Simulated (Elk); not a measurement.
Single-point calculation, with input and output: Mn

The run: single-point calculation of Mn (slab, 5 atoms in the cell). Method and program: DFT, PBE, all-electron APW+lo, Dirac cores, scalar-relativistic bands (Elk 11.2.3 (patched build)).

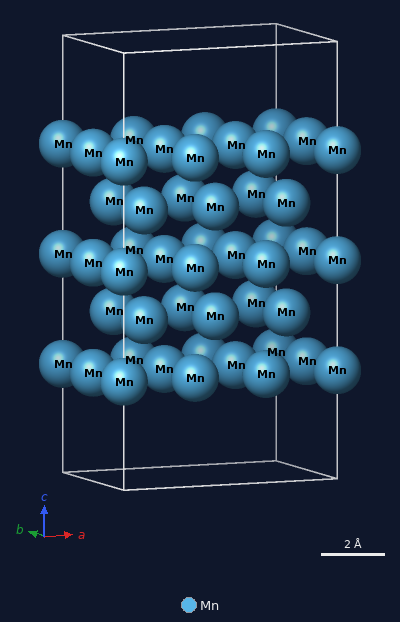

Figure 1. The structure (spheres-only view of the 3 × 2 repeat of the cell, with the vacuum cut short, seen slightly off an axis).

### Outcome

| quantity | value |
| --- | --- |
| outcome | refused by the program |
| hardware | 2 threads of Arm Neoverse V1, 24 GiB of memory available, shared host |

### What went wrong

Some settings of this run were drawn to be unusual or wrong. The program refused the input: “Error(init0): lmaxo > lmaxapw : 9 6”

### Input (elk.in)
```
tasks
  0

xctype
  20

rgkmax
  7.0

gmaxvr
  12.0

lmaxapw
  6

lmaxo
  9

lmaxi
  3

nrmtscf
  1.5

nempty
  6

epspot
  1e-06

epsengy
  1e-05

maxscl
  50

lradstp
  4

swidth
  0.00294

reducebf
  0.5

spinpol
  .true.

tshift
  .false.

sppath
  './'

avec
  4.68141692170 0.00000000000 0.00000000000
  0.00000000000 4.68141692170 0.00000000000
  0.00000000000 0.00000000000 37.80756160278

atoms
  1
  'Mn.in'
  5
  -0.000000000000 0.000000000000 0.322574098601   0.000 0.000 -0.500
  0.500000000000 0.500000000000 0.411617692673   0.000 0.000 -0.500
  -0.000000000000 0.000000000000 0.499999965345   0.000 0.000 -0.500
  0.500000000000 0.500000000000 0.588382310787   0.000 0.000 -0.500
  0.000000000000 0.000000000000 0.677425932594   0.000 0.000 -0.500

ngridk
  13 13 1
```

Run as:
```bash
OMP_NUM_THREADS=2 elk
```

### Standard output
```
┌─────────────────────────────────┐
│ Elk code version 11.2.3 started │
└─────────────────────────────────┘

Info(readinput): the functional depends on the density's gradient
 twice the muffin-tin radial points are taken where nrmtscf is not given

┌──────────────────┐
│ Current task : 0 │
└──────────────────┘

Error(init0): lmaxo > lmaxapw : 9 6
```

Cost: the Elk run behind this (5 atoms in its input) lasted 0.02 s of wall time on 2 threads of Arm Neoverse V1. The machine was shared with other jobs, which can slow a run.
